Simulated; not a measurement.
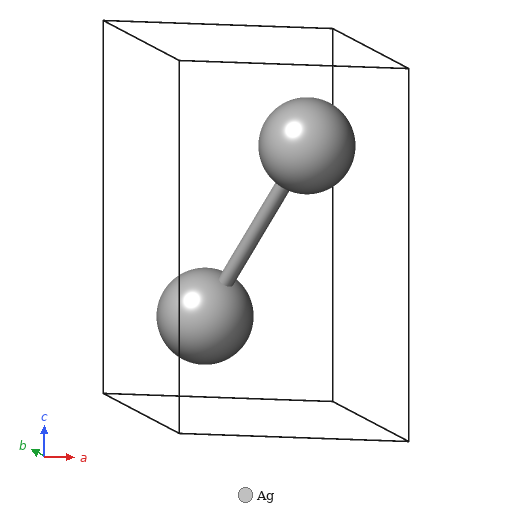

System: Ag, space group P6_3/mmc (No. 194). The picture shows the conventional cell.

The given structure:
```cif
data_structure
_symmetry_space_group_name_H-M 'P 1'
_symmetry_Int_Tables_number 1
_cell_length_a 2.8767
_cell_length_b 2.8767
_cell_length_c 4.6650
_cell_angle_alpha 90.000
_cell_angle_beta 90.000
_cell_angle_gamma 120.000
_cell_volume 33.43
loop_
_atom_site_label
_atom_site_type_symbol
_atom_site_fract_x
_atom_site_fract_y
_atom_site_fract_z
_atom_site_occupancy
Ag1 Ag 0.33333 0.66667 0.25000 1
Ag2 Ag 0.66667 0.33333 0.75000 1
```

Computed with an electronic-structure code: plane-wave DFT, scalar-relativistic PAW made under PBE with cores redone for the functional, no dispersion; the given relaxed cell is scaled uniformly, energy at zero smearing counts from the unscaled cell, pressure at the given Fermi-Dirac smearing is positive in compression. Level: PBEsol, no spin polarisation.

```
       setting    value
   wave cutoff   420 eV
smearing width   0.1 eV
        k mesh  14×14×8
```

V(given) is 16.72 Å³/atom.

Describe the result: the energy change per atom and pressure against V/V(given). The V/V(given) takes the values 0.88, 0.92, 0.96, 1.00, 1.04, 1.08, 1.12.

A third-order Birch–Murnaghan fit gives V0 = 16.71 Å³/atom, B0 = 117 GPa and B′ = 5.6. The energy change per atom is 117 meV at V/V(given) 0.88 and 69 meV at 1.12; the lowest computed point is at V/V(given) 1.00 (0 meV). The pressure falls from 21.40 GPa at V/V(given) 0.88 to −9.67 GPa at 1.12, and changes sign near 1.00.

```json
{"V/V(given)": "0.88", "energy change per atom (meV)": "117", "pressure (GPa)": "21.40"}
{"V/V(given)": "0.92", "energy change per atom (meV)": "47", "pressure (GPa)": "12.30"}
{"V/V(given)": "0.96", "energy change per atom (meV)": "11", "pressure (GPa)": "5.31"}
{"V/V(given)": "1.00", "energy change per atom (meV)": "0", "pressure (GPa)": "-0.06"}
{"V/V(given)": "1.04", "energy change per atom (meV)": "9", "pressure (GPa)": "-4.17"}
{"V/V(given)": "1.08", "energy change per atom (meV)": "33", "pressure (GPa)": "-7.30"}
{"V/V(given)": "1.12", "energy change per atom (meV)": "69", "pressure (GPa)": "-9.67"}
```

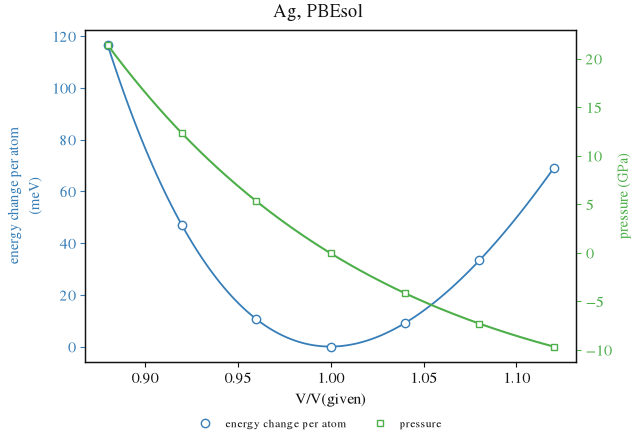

Time and hardware: 7 timed runs behind this (PBEsol equation of state; inputs of 2 atoms) took 2.2 to 3 s of wall time each (median 2.5 s), on 2 threads (processor not recorded). The program was a development build.
